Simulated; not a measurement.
# ZnWO4: what the fields show

The calculation's input:

```
crystal:
  lattice:
    - [-3.0100567692, 3.0575748022, 4.2166043411]
    - [3.0614463884, -2.9597524762, 4.1839116097]
    - [3.0288964413, 2.9785921483, -4.1477287737]
  atoms:
    - { symbol: Zn, position: [0.0164389455, -0.0097279184, 0.0001873093] }
    - { symbol: W, position: [0.2554001277, 0.7370868022, 0.5162360387] }
    - { symbol: O, position: [0.1558250485, 0.8804291313, 0.2459510876] }
    - { symbol: O, position: [0.1465349135, 0.9138695377, 0.7611442445] }
    - { symbol: O, position: [0.601909412, 0.86753621, 0.691468963] }
    - { symbol: O, position: [0.1598403239, 0.4090459867, 0.2666813898] }
kpoints:
  mp_grid: { grid: [4, 4, 4] }
hamiltonian:
  xc: pbesol
scf:
  occupations: { method: fermi_dirac, width: 0.05 }
relax:
  f_tol: 0.01
  cell: {}
  max_steps: 120
output:
  write_density: true
  write_potential: true
  elf: true
  volumetric_format: npy
```

Command:

```sh
dft run input.yaml --threads 2 --pin off --max-ram 2211MiB --backend cpu --events-out ev --progress --plain --runs-dir out
```

Below, planes, directions and counts refer to the conventional cell (a = 6.01 Å, b = 6.01 Å, c = 6.01 Å, α = 119.93°, β = 90.10°, γ = 119.91°).

The fields are those of the relaxed geometry.

Space group P1; a cell that goes back to a database of computed crystals (as listed there, or changed since), not necessarily the ambient phase; started from the VBO4-82 prototype, which need not be the ambient phase; changed on purpose from its base cell (shaken).

Level of theory: DFT, PBEsol, plane waves, PAW.

Core electrons are frozen (PAW), and the valence fields are smoothed inside the atomic spheres.

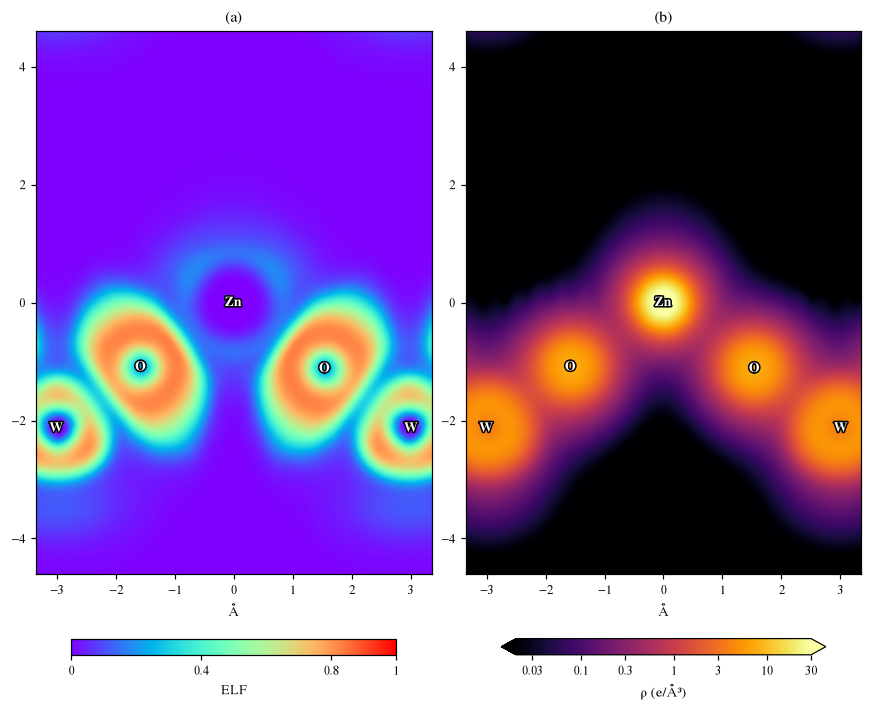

Figure 1. (a) electron localisation function; (b) valence charge density (pseudo) on the (101) plane of the conventional cell.

**What does the map show?**

Atoms in the plane: Zn, W and O. W–O (1.77 Å): ρ at the midpoint is about 1.6 e/Å³; the ELF peaks at about 0.75 in the valence shell of O, 0.5 Å from its nucleus, and drops to about 0.30 between the two atoms. Zn–O (1.91 Å): ρ at the midpoint is about 0.66 e/Å³; the ELF peaks at about 0.85 in the valence shell of O, 0.6 Å from its nucleus, and is about 0.25 at the midpoint (no shared electron pair shows on this line). The density dies away to nearly zero in the voids. The features right at W lie inside the PAW spheres, where the map follows smoothed inner orbitals and isn't to be read closely.

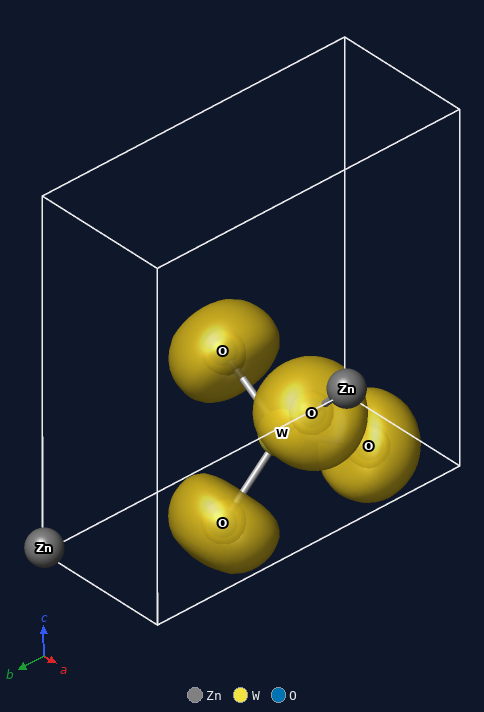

Figure 2. Isosurface of the electron localisation function at 0.7 (yellow), seen at an oblique angle. Core shells and regions of very low density are left out. Sticks mark near contacts.

**What do the ELF domains correspond to?**

At this value the surface marks out four regions wrapped around O (the valence shell of each), counted in one cell of 6 atoms. Any copies at cell faces, edges or corners count once.

**Does the calculation make it a metal, or give it a gap?**

It is gapped, with a Kohn–Sham gap of 5.2 eV at the computed k-points (the band edges may lie off the mesh, which would make the gap smaller).

Time and hardware: the PBEsol relaxation behind this (6 atoms in its input) took 30 s of wall time on 2 threads of Intel Xeon 6975P-C (Granite Rapids), with a peak memory of 0.58 GiB. The host was shared with other jobs. The program was a development build.
